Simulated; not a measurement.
Consider NaLaS$_{2}$.

Input

```
crystal:
  lattice:
    - [-3.1174963241, 3.1763238291, 6.5789823353]
    - [3.1302745906, -3.1207353619, 6.5584289149]
    - [3.1378128433, 3.1410518811, -6.5522939966]
  atoms:
    - { symbol: Na, position: [0.5091158287, 0.5069564108, 0.0141911641] }
    - { symbol: Na, position: [0.2519003768, 0.749654378, 0.5064404303] }
    - { symbol: La, position: [0.7495600474, 0.2575921319, 0.506253344] }
    - { symbol: La, position: [0.0033985281, 0.0071034641, 0.0137229085] }
    - { symbol: S, position: [0.8770082954, 0.8861101112, 0.5170789611] }
    - { symbol: S, position: [0.1237842371, 0.624526372, 0.99579398] }
    - { symbol: S, position: [0.3719469987, 0.3587993126, 0.4832053541] }
    - { symbol: S, position: [0.631579677, 0.1241219041, 0.0024074138] }
kpoints:
  mp_grid: { grid: [4, 4, 4] }
hamiltonian:
  xc: pbesol
scf:
  occupations: { method: fermi_dirac, width: 0.05 }
relax:
  f_tol: 0.01
  cell: {}
  max_steps: 120
output:
  write_density: true
  write_potential: true
  elf: true
  volumetric_format: npy
```

Launched as:

```sh
dft run input.yaml --threads 4 --pin off --max-ram 4608MiB --backend cpu --events-out ev --progress --plain --runs-dir out
```

Below, planes, directions and counts refer to the conventional cell (a = 6.25 Å, b = 6.29 Å, c = 7.90 Å, α = 113.17°, β = 113.21°, γ = 90.25°).

The fields are those of the run's last geometry, not of the input's.

Space group P1; a cell that goes back to a database of computed crystals (as listed there, or changed since), not necessarily the ambient phase; started from the GaCuS2-122 prototype, which need not be the ambient phase; changed on purpose from its base cell (shaken).

Computed with DFT, PBEsol, plane waves, PAW.

Q: What can the converged valence pseudo-density and electron localisation function tell about the bonding?

A: La–S (2.73 Å): the density is about 0.38 e/Å³ at the midpoint; the ELF peaks at about 0.85 in the valence shell of S, 0.9 Å from its nucleus, and drops to about 0.25 between the two atoms: an ionic contact with no shared pair.
Na–S (2.79 Å): ρ is about 0.17 e/Å³ halfway; the ELF peaks at about 0.90 in the valence shell of S, 0.9 Å from its nucleus, and falls to about 0 next to Na (a closed-shell, largely ionic contact).

Q: Metal or insulator at this level of theory?

A: It is gapped, with a Kohn–Sham gap of 2.9 eV at the computed k-points (the band edges may lie off the mesh, which would make the gap smaller).

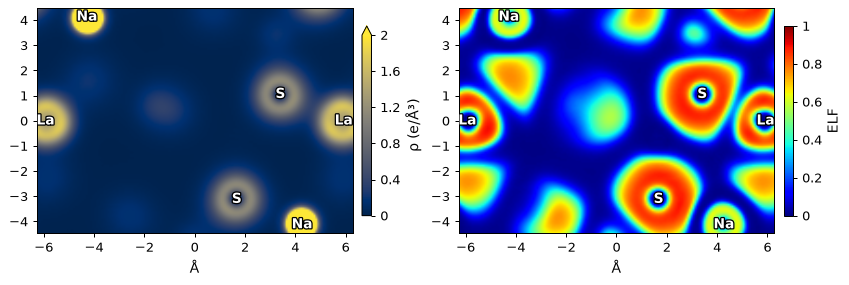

Computed valence pseudo-density and electron localisation function on the (111) plane of the conventional cell, in this order. 

Core electrons are frozen (PAW), and the valence fields are smoothed inside the atomic spheres.

Run time: the PBEsol relaxation behind this (8 atoms in its input) took 63 s of wall time on 4 threads of Arm Neoverse V1, with a peak memory of 0.77 GiB. The host was shared, so the time is rough. The program was a development build.
